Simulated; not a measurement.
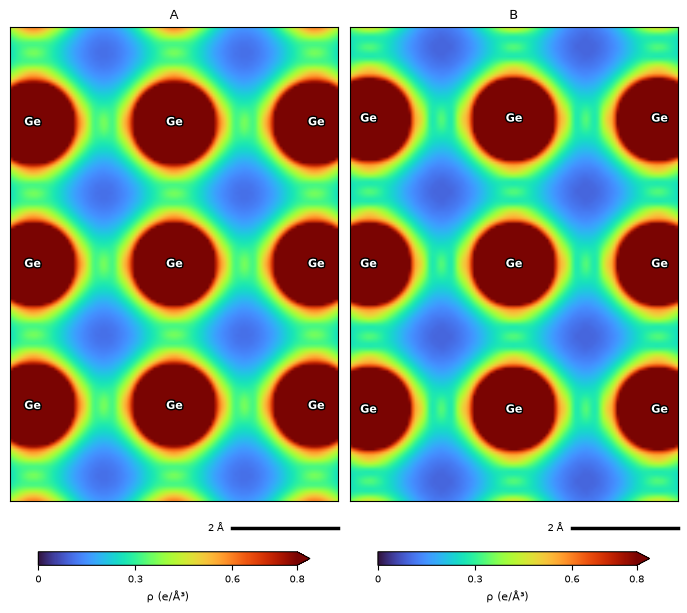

Ge. The valence electron density of two cells that differ in size, on the (100) plane of each (indices in the axes of the calculation cell), at one length scale and on one colour scale; one has 19.0 and the other 20.5 Å³ an atom.

The calculation used DFT, PBEsol, plane waves (420 eV) with PAW, scalar-relativistic.

In a PAW calculation such maps are meaningful between the atoms, not at the nuclei.

The larger cell:

```
Ge
1.0
     2.73799    0.00000    0.00000
     0.00000    2.73799    0.00000
     0.00000    0.00000    2.73799
Ge
1
Cartesian
  0.0000 0.0000 0.0000
```

The smaller cell: a = 2.669 Å, b = 2.669 Å, c = 2.669 Å, α = 90.00°, β = 90.00°, γ = 90.00°.

Q: Which panel shows the smaller cell, and what does the compression change?

A: Panel A is the smaller cell, by 7 % in volume. From the larger cell to the smaller, the shortest Ge–Ge contact goes from 2.74 to 2.67 Å, and the density at its midpoint from 0.33 to 0.36 e/Å³; the pressure goes from −5 to 0.0 GPa.

Of two timed runs behind this (PBEsol equation of state), the shorter needed 0.69 s of wall time and the longer 0.72 s, on 2 threads of Arm Neoverse V2. The hosts were shared with other jobs. The program was a development build.
